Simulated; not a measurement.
System: wurtzite MgSe, space group P6_3mc, 4 atoms in the cell, relaxed with r2SCAN; a = 4.223 Å, c = 6.812 Å (hexagonal axes). Starting point: PBE, built-in PAW set, no spin polarisation, no spin-orbit coupling, 6×6×2 k mesh, 420 eV cutoff, fixed occupations. Many-body step: G0W0 with empty bands 170, screening cutoff 80 eV and frequency treatment contour deformation.

In PBE the smallest gap over these k points is 2.66 eV, with direct gaps of 2.66 eV at Γ, 4.47 eV at A and 4.62 eV at M.

**What does G0W0 give?**

Over the k points that were corrected, the smallest gap goes from 2.66 eV in PBE (direct at Γ) to 4.02 eV in G0W0 (direct at Γ), a change of +1.36 eV (+51 %). Counted from the valence top, the lowest empty level moves by +1.36 eV at Γ, +1.42 eV at A and +1.25 eV at M; over the 12 points that were corrected the shifts run from +1.14 to +1.48 eV: a spread of 0.34 eV on a mean of 1.33 eV, so one scissor shift describes this level only roughly. The top filled level also moves against the valence top, by −0.16 eV at K. The quasiparticle weight (renormalisation factor) lies between 0.76 and 0.81 for the top filled and first empty levels.

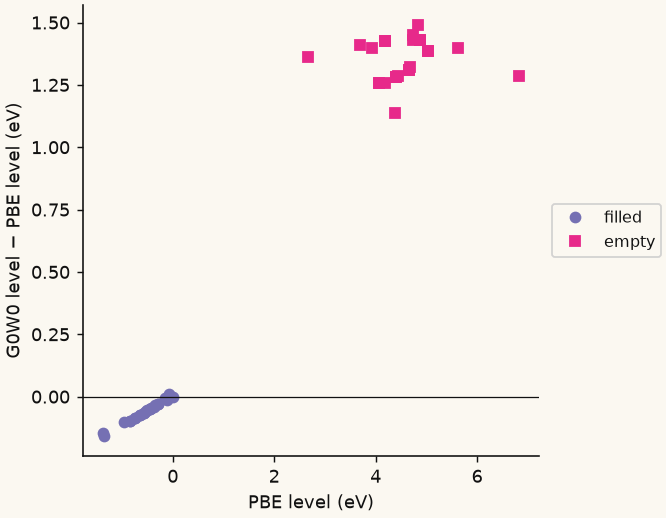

Change of each level from PBE to G0W0 against its PBE energy, both sets counted from their own valence top.

| k point | PBE direct gap (eV) | G0W0 direct gap (eV) |
| --- | --- | --- |
| Γ | 2.66 | 4.02 |
| A | 4.47 | 5.93 |
| M | 4.62 | 5.92 |

The k mesh is coarse (spacing up to 0.46 Å⁻¹), so the values aren't converged. Spin-orbit coupling is left out, which matters for Se. The usual form of MgSe is rocksalt. Bands, cutoffs and mesh are finite, so these values aren't at the basis limit.

The run behind this (4 atoms in its input) needed 95 s on 2 threads of Intel Xeon Platinum 8375C (Ice Lake), with a peak memory of 0.68 GiB. Command: `dft run input.yaml --threads 2 --pin off --max-ram 3686MiB --backend cpu --events-out ev --progress --plain --runs-dir out`. The host was shared, and the program was a development build.
